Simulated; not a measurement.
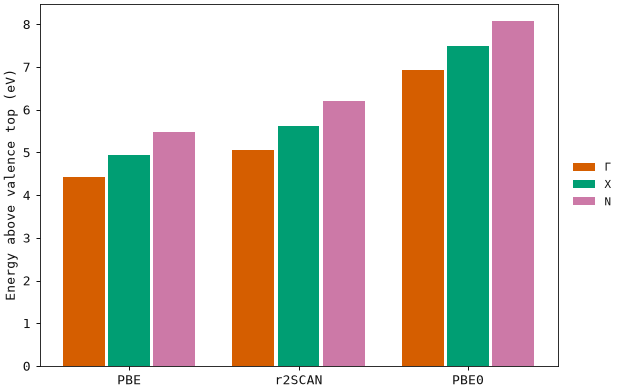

Lowest conduction level at each named k point, counted from the valence-band top at Z, by several methods on one cell of AlBO3, space group Cm (No. 8), 10 atoms in the primitive cell, relaxed with r2SCAN; a = 5.36 Å, b = 5.36 Å, c = 6.76 Å, α = 118.79°, β = 118.79°, γ = 30.33°. All runs are without spin-orbit coupling and carry no moments. In reduced coordinates of the cell that was run, X is (0, 0, 0.5), N is (0.5, 0.5, 0) and Z is (0.5, 0.5, −0.5). The cell is at 6 GPa in PBE.

| method | program | Γ (eV) | X (eV) | N (eV) |
| --- | --- | --- | --- | --- |
| PBE | unnamed code | 4.43 | 4.95 | 5.48 |
| r2SCAN | unnamed code | 5.06 | 5.61 | 6.21 |
| PBE0 | unnamed code | 6.92 | 7.48 | 8.08 |

### What does HSE06 give? It was run as: HSE06, built-in PAW set, 6×6×4 k mesh, 420 eV cutoff, fixed occupations.

HSE06 screens off the long-range part of PBE0's exact exchange, so it lies between PBE and PBE0, here 0.76 eV under PBE0 at Γ. HSE06 gives 6.16 eV at Γ, 6.71 eV at X and 7.30 eV at N, which is +1.73 eV from PBE at Γ.

### Does HSE06 shift these levels rigidly from PBE?

The shifts are +1.73 eV at Γ, +1.76 eV at X and +1.82 eV at N, and at points that aren't plotted +1.78 eV (R), +1.80 eV (L) and +1.78 eV (Z): over the named points that both runs hold, a spread of 0.09 eV on a mean of 1.78 eV, so one shift describes them well.

### How do the methods rank at Γ?

From low to high: PBE 4.43, r2SCAN 5.06, HSE06 6.16, PBE0 6.92 eV.

Settings. PBE: built-in PAW set, 10×10×4 k mesh, 420 eV cutoff, Fermi-Dirac smearing of 0.02 eV. r2SCAN: built-in PAW set, 10×10×4 k mesh, 500 eV cutoff, fixed occupations. PBE0: built-in PAW set, 6×6×4 k mesh, 420 eV cutoff, fixed occupations.

The cell was built by a generator and needn't be a form met in nature. r2SCAN, HSE06 and PBE0: the PAW data sets were made with another functional. LDA, GGA and most meta-GGA functionals understate gaps. In reduced coordinates of the cell that was run, R is (0.5, 0, 0), L is (0, −0.5, 0.5) and Z is (0.5, 0.5, −0.5).

Wall time of the runs with 10 atoms in the input: PBE band structure, 12 s; r2SCAN single point, 22 s; PBE0 single point, 2.8 min; HSE06 single point, 2.9 min. They ran on 4 threads of Arm Neoverse V2. Launch command: `dft run input.yaml --threads 4 --pin off --max-ram 6451MiB --backend cpu --events-out ev --progress --plain --runs-dir out`. Each time covers all that its run computed. The hosts were shared, and the program was a development build.
